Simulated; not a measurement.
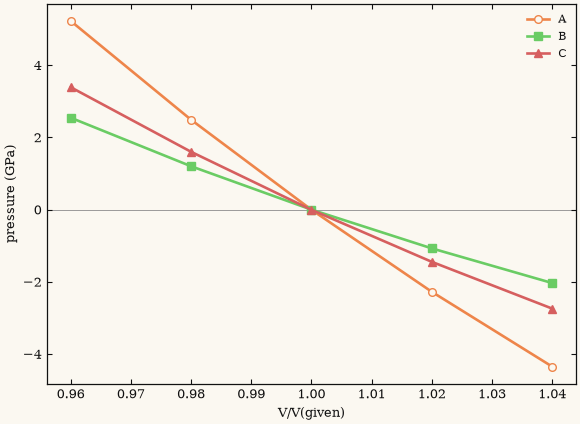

The plot gives the computed pressure against V/V(given), with one curve for each compound, for LaBr₃, LuCl₃ and ScH₃ (all in space group Fm-3m (No. 225)). The labels are replaced by letters.

How it was computed, with an electronic-structure code: plane-wave density functional theory, PAW datasets, Gaussian smearing 0.05 eV: equation of state, the given cell scaled in volume with shape and atoms relaxed at each volume; third-order Birch-Murnaghan fit. Level: PBEsol, no spin polarisation.

- PAW set: soft_2
- wave cutoff: 420 eV
- symmetry use: detected

Which letter stands for which compound?

A: ScH3; B: LaBr3; C: LuCl3.

Keep in mind: the elastic constants find this structure unstable (LaBr3, LuCl3).

Time and hardware: 15 of the runs behind this (PBEsol single point; inputs of 4 atoms) took 0.26 to 7.3 s of wall time each (median 0.85 s), on 4 threads (processor not recorded). The program was a development build.
